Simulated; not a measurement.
**A series of single points on TiC**

System: TiC (2 atoms in the cell).
Method: Kohn-Sham DFT of a periodic cell, PBE, built-in PAW, no spin polarisation.

The 5 runs differ only in the geometry, by an even scaling of the cell at fixed fractional positions. The structure was built on a prototype by a generator; it need not be a known phase.

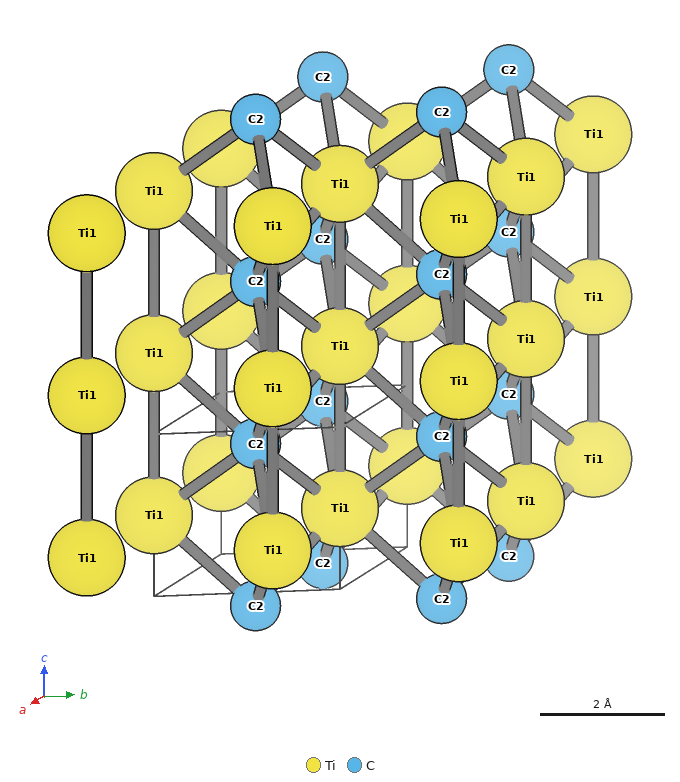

Figure 1. The structure of run 3 (ball-and-stick view of the cell of the calculation, repeated 2 × 2 × 3, seen slightly off an axis; atoms are numbered from 1 in the order of the input).

### Input of run 3
```yaml
crystal:
  lattice:
    - [3.0622368785, 0.0, 0.0]
    - [-1.5311134061, 2.6519676608, 0.0]
    - [0.0, 0.0, 2.7158378717]
  atoms:
    - { symbol: Ti, position: [0.0, 0.0, 0.5] }
    - { symbol: C, position: [0.33333, 0.66667, 0.0] }
hamiltonian:
  xc: pbe
  pseudopotentials: { kind: paw }
kpoints:
  mp_grid: { grid: [10, 10, 10] }
scf:
  occupations: { method: fermi_dirac, width: 0.05 }
output:
  forces: true
  stress: true
  eigenvalues: true
```

Command:
```bash
dft run input.yaml --threads 2 --pin off --max-ram 5632MiB --backend cpu --events-out ev --progress --plain --runs-dir out
```

Run 2 differs from it as follows:
```diff
-    - [3.0622368785, 0.0, 0.0]
-    - [-1.5311134061, 2.6519676608, 0.0]
-    - [0.0, 0.0, 2.7158378717]
+    - [3.0216726734, 0.0, 0.0]
+    - [-1.5108313703, 2.616838125, 0.0]
+    - [0.0, 0.0, 2.6798622732]
```

### Results, with one run withheld

```tsv
run	volume per atom (Å³)	free energy per atom, from the lowest run given (meV)	pressure (GPa)
1	10.379	10.02	9.73
2	10.595	?	?
3	11.028	0.00	−4.09
4	11.244	8.10	−7.85
5	11.460	21.02	−11.25
```

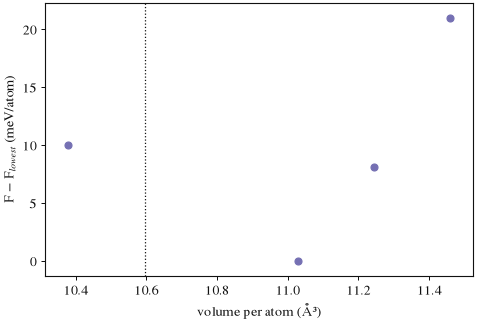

Figure 2. Free energy per atom of the runs given; the dotted line marks run 2.

Estimate the energy of run 2 from the others.

A quadratic polynomial in V^(−2/3) (the Birch–Murnaghan form), fitted to the 4 runs given, misses them by under 0.01 meV per atom. With x = V^(−2/3) − 0.20200 Å⁻², it reads F = −0.32923 − 1967.2 x + 3.9608e+05 x² (meV per atom). At run 2 it gives 0.37 meV per atom, and the run itself gives 0.36. The slope of the fit gives a pressure −dF/dV of 4.66 GPa there, and the run prints 4.65 GPa. The fit has its minimum at 10.815 Å³ per atom, where V d²F/dV² gives 218 GPa. Cell shape and fractional positions are held, so this is the stiffness under even scaling; the relaxed bulk modulus wasn't computed.

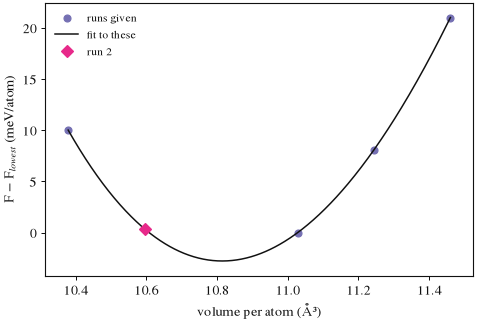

Figure 3. The fit and the withheld run.

### Output, shortened to warnings, some set-up lines, iterations and results (run 2)
```
Warning: the atoms were moved onto the symmetric positions of the space group found under crystal.symmetry.tolerance 1.0e-5 (fractional; no operation is sought that the atoms, as they stand in a round, miss by more than twice it, and no atom is moved by as much as it), and the run uses the moved positions. Before a round's move an operation carried an atom to 1.51e-5 Å from where it should land, …
Basis set: ecut = 420 eV, 405 PW (Γ), exchange–correlation on 48×48×36 points (8 copies of the dense FFT grid, shifted against one another)
Symmetry: 12 space group operations
k-points: 84 of 1000 (time reversal used)
Initial density: superposition of atomic densities (neutral atoms: chi_scale 0, normalization atom), corrected by the library's trained network
[...]
SCF iter   1: F=—  HF=-2750.906533 eV  |F-HF|=—  |Δ(HF+E_count)|=         —  Δρ=7.17e-3  dr2=7.36e-3  ethr=1.77e-3  ⟨swp⟩=4.3  Hψ=5017  notcnv=0
SCF iter   2: F=—  HF=-2750.907071 eV  |F-HF|=—  |Δ(HF+E_count)|=   5.38e-4  Δρ=4.50e-3  dr2=3.39e-3  ethr=4.60e-5  ⟨swp⟩=1.0  Hψ=1680  notcnv=0
SCF iter   3: F=—  HF=-2750.907908 eV  |F-HF|=—  |Δ(HF+E_count)|=   8.37e-4  Δρ=4.23e-4  dr2=2.34e-5  ethr=2.12e-5  ⟨swp⟩=2.4  Hψ=1329  notcnv=0
SCF iter   4: F=—  HF=-2750.907967 eV  |F-HF|=—  |Δ(HF+E_count)|=   5.87e-5  Δρ=8.93e-5  dr2=1.02e-6  ethr=1.46e-7  ⟨swp⟩=2.7  Hψ=1574  notcnv=0
SCF iter   5: F=-2750.907968 eV  HF=-2750.907968 eV  |F-HF|=7.20e-9  |Δ(HF+E_count)|=   6.50e-7  Δρ=1.15e-5  dr2=1.55e-8  ethr=6.40e-9  ⟨swp⟩=2.1  Hψ=1336  notcnv=0
SCF iter   6: F=-2750.907968 eV  HF=-2750.907968 eV  |F-HF|=5.88e-10  |Δ(HF+E_count)|=   1.16e-9  Δρ=2.46e-6  dr2=9.87e-10  ethr=9.67e-11  ⟨swp⟩=1.8  Hψ=3134  notcnv=0
SCF 1 converged in 6 iterations: F = -2750.907968 eV  dr2 = 9.87e-10
SCF converged after 6 iterations
Free energy (F): -2750.907968 eV
Harris-Foulkes:  -2750.907968 eV  (|F-HF|=5.88e-10)
Internal energy: -2750.904057 eV  (E = F + TS)
E sigma→0 (E₀):  -2750.906012 eV
Entropy (-TS):   -0.003911 eV (-1.956 meV/atom)
Fermi energy:    13.911262 eV
--- Per-component energies (eV) ---
  E_band       = -119.124710
  E_kinetic    = 362.484558
  E_local      = -826.285473  (includes V_loc(G=0)·N_el)
  E_nonlocal   = 33.058368
  E_hartree    = 335.521109
  E_xc         = -146.969886
  E_vxc        = -183.486584  (∫ρ·V_xc dr)
  E_paw        = -1145.692129  (= ΣΔE_a)
  E_vpaw       = -175.936956  (= ΣTr[D̂ρ^β])
  E_aug_tail   = 0.000132  (compensation charges beyond the density's cutoff)
  E_ewald      = -1363.020735
  E_smearing   = -0.003911  (= −TS)
  E_closure    = -0.000000  (closes the sum)
  Σ components = -2750.907968   (vs F -2750.907968, Δ=0.00e0)
--- Forces (eV/Å), atoms counted from 1 ---
  atom   1  Ti    -0.00000000    -0.00000000     0.00000000
  atom   2  C      0.00000000    -0.00000000     0.00000000
  max |Σ_I F_I| component: 3.70e-16 eV/Å
--- Stress (GPa, compression-positive) ---
        4.424926       0.000000       0.000000
        0.000000       4.424926       0.000000
        0.000000       0.000000       5.111362
  P = ⅓ Tr σ = 4.6537 GPa (46.537 kbar)
```

The program warns: the structure was made exactly symmetric.
